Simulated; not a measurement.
# Cu3Ni2: what the fields show

```
Cu Ni
1.0
     2.53188    0.00000    0.00000
     0.00000    2.53188    0.00000
     0.00000    0.00000   17.92170
Cu Ni
6 4
Direct
  0.00000 0.00000 0.39722
  0.50000 0.50000 0.89722
  0.00000 0.00000 0.00000
  0.50000 0.50000 0.50000
  0.50000 0.50000 0.10278
  0.00000 0.00000 0.60278
  0.50000 0.50000 0.29700
  0.00000 0.00000 0.79700
  0.00000 0.00000 0.20300
  0.50000 0.50000 0.70300
```

Space group I4/mmm; a structure generated by program, which may or may not match a known phase; spin-polarised.

Method: DFT PBE, scalar-relativistic, plane waves, PAW.

In a PAW calculation such maps are meaningful between the atoms, not at the nuclei.

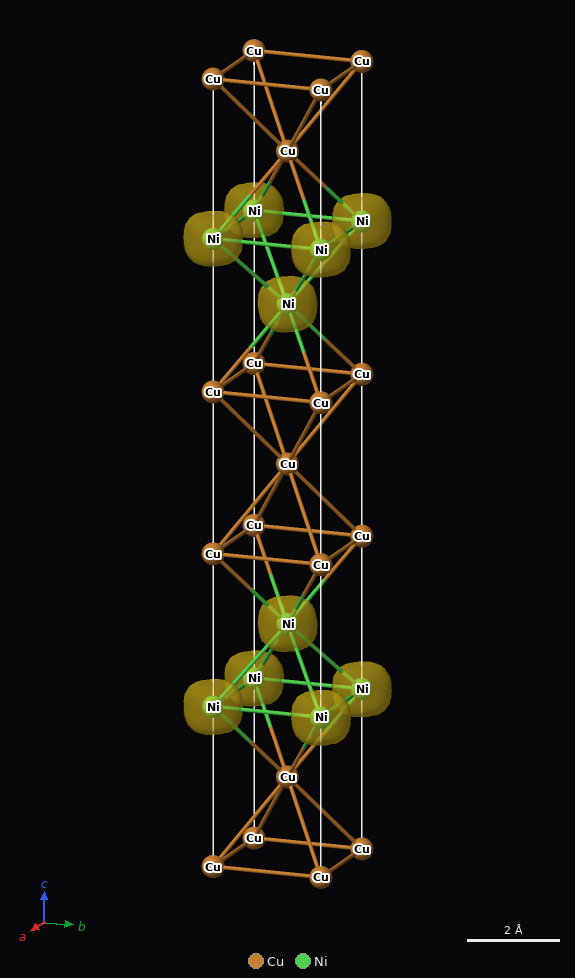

Figure 1. Isosurfaces of the spin density (up minus down) at +0.08 (yellow) and −0.08 e/Å³ (cyan), seen slightly off an axis. Sticks mark near contacts.

Describe the spin distribution.

The largest spin moments sit on Ni: +0.5 μB (×4) in one cell of 10 atoms: parallel moments (a ferromagnetic arrangement) in this solution. The cell of the calculation (5 atoms) carries 0.8 μB of net spin moment. Only one sign reaches the isovalue.

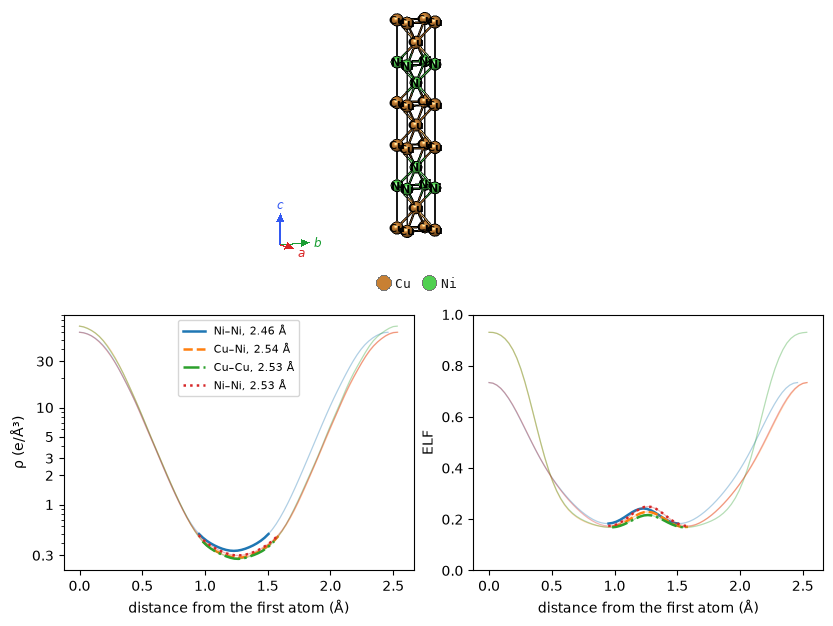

Figure 2. Valence pseudo-density and electron localisation function along straight lines between neighbouring atoms. Thin, pale parts lie inside the atomic spheres. The structure is drawn too.

Compare the contacts.

Ni–Ni (2.46 Å): ρ is about 0.33 e/Å³ halfway; the ELF is about 0.25 at the midpoint (no localised pair shows between them).
Cu–Ni (2.54 Å): the density is about 0.28 e/Å³ at the midpoint; the ELF is about 0.25 at the midpoint: no localised pair shows between them.
Cu–Cu (2.53 Å): ρ is about 0.28 e/Å³ halfway; the ELF is about 0.20 at the midpoint: no shared electron pair shows on this line.
Ni–Ni (2.53 Å): the density is about 0.3 e/Å³ at the midpoint; the ELF is about 0.25 at the midpoint; no localised pair shows between them.

Metal or insulator at this level of theory?

It is metallic or semimetallic at this level of theory: no gap opens.

Run time: the PBE cell relaxation behind this (5 atoms in its input) took 11 min of wall time on 4 threads of Intel Xeon at 2.7 GHz, with a peak memory of 3.1 GiB. Launch command: `dft run input.yaml --threads 4 --pin off --max-ram 8192MiB --backend cpu --events-out ev --progress --plain --runs-dir out`. The host was shared with other jobs. The program was a development build.
